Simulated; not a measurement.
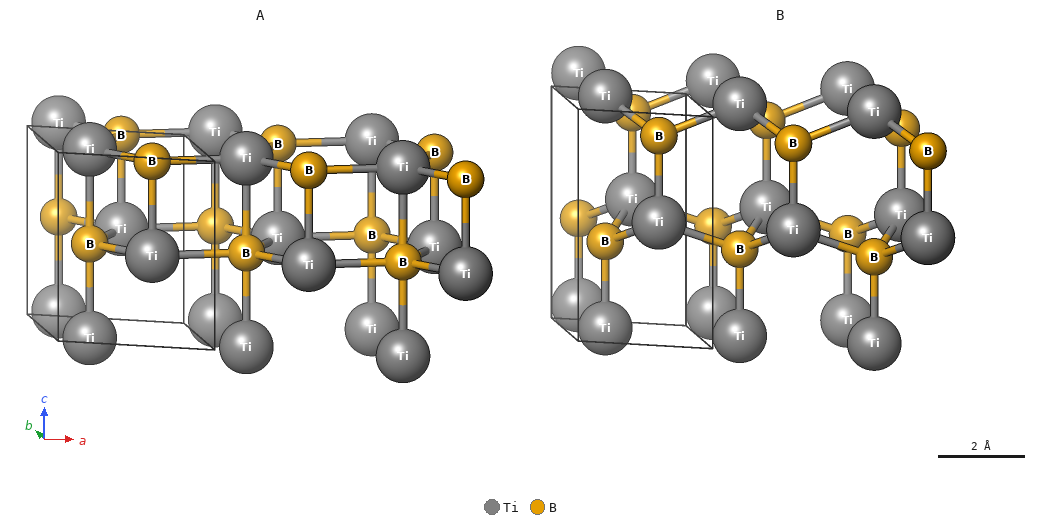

Two geometries of crystalline TiB (a generated structure, set up in P6_3mc) (coarse preliminary run), drawn at one scale. One is the start of a relaxation, the other its converged end. Style: ball-and-stick. Shown: the cell of the calculation, repeated 3 × 2 × 1 with one cell outlined, slightly off an axis.

These are results of DFT PBE, scalar-relativistic, plane waves, PAW, not measurements. Settings: plane-wave cutoff 420 eV; k-point mesh 6 × 6 × 4; occupations gaussian; smearing width 0.1 eV; no spin polarisation; cell and atoms relaxed; force threshold 0.04 eV/Å; at most 70 steps.

Question: Which of the two is the end point?

Answer: Structure A is the relaxed one. After 8 accepted moves (11 points after the start) the energy has fallen by 517 meV per atom. The largest force component goes from 0.39 to 0.0002 eV/Å. Pressure: 19.94 GPa at the start and 0.23 GPa at the end. The line search rejected the trial step at point 7 of the run, counted from 0. At 2 points the geometry stayed and the basis and grid were re-selected for the new cell (energy shift of 13.5 meV per atom at most each time). The largest moves relative to the cell, 0.28 Å, are those of Ti and B atoms. By element the largest moves are B 0.28 Å, Ti 0.28 Å. The volume changes by +10.2 %, with a = b 3.316 → 3.862 Å (+16.5 %), c 5.474 → 4.448 Å (−18.7 %). Among the contacts that change: B–Ti 3.429 → 2.224 Å, B–Ti 2.036 → 2.230 Å, Ti–Ti 3.340 → 3.149 Å. New near contacts form, among them: B–Ti (3.43 → 2.22 Å). Among the angles between lasting bonds that change: B–Ti–B 109.9° → 90.0°, Ti–B–Ti 109.9° → 90.0°, B–Ti–B 109.1° → 120.0°. The space group (tolerance 0.01 Å) goes from P6_3mc (No. 186) to P6_3/mmc (No. 194).

The PBE cell relaxation behind this (4 atoms in its input) took 65 s of wall time on one thread of Intel Xeon at 2.5 GHz (Skylake/Cascade Lake), with a peak memory of 0.37 GiB. The command was `dft run input.yaml --threads 1 --pin off --max-ram 2560MiB --backend cpu --events-out ev --progress --plain --runs-dir out`. The host was shared, so the time is rough. The program was a development build.
